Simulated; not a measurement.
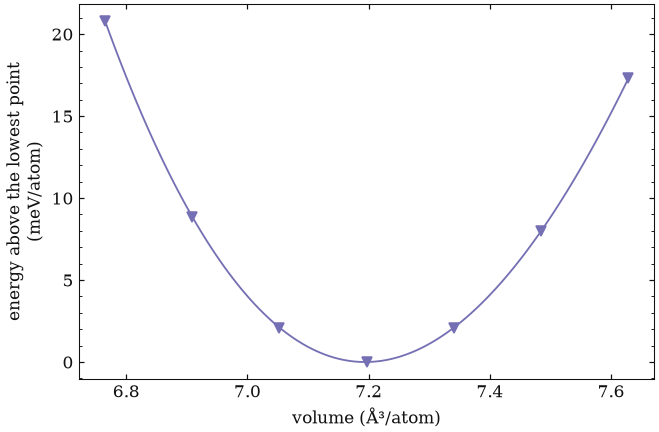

Energy above the lowest point against volume for B₂O₃, space group Pn-3m (No. 224) (one of a set of cubic test structures, which need not be the stable phase).

A third-order Birch–Murnaghan fit gives V0 = 7.19 Å³/atom, B0 = 234 GPa and B′ = 4.2. The energy above the lowest point is 20.8 meV/atom at volume 6.7649 Å³/atom and 17.3 meV/atom at 7.6284 Å³/atom; the lowest computed point is at volume 7.1966 Å³/atom (0.0 meV/atom).

Computed with a development build: equation of state of a cubic crystal from periodic Kohn-Sham density functional theory without spin, third-order Birch-Murnaghan fit to the free energies; pressure corrected for the finite basis. Level: PBE.

- structure type: cubic X2O3
- atoms in cell: 10
- space group number: 224
- lattice centring: simple cubic
- k mesh: 13×13×13
- occupation method: Fermi–Dirac
- occupation width: 0.06123 eV
- wave cutoff: 700 eV
- datasets: hard PAW
- density tolerance: 1e−09 eV
- bands: 34
- density cutoff ratio: 4
- search for lower states: default

Caveats: cubic model structure, not the ambient form; modest k-mesh, values are not fully converged in k.
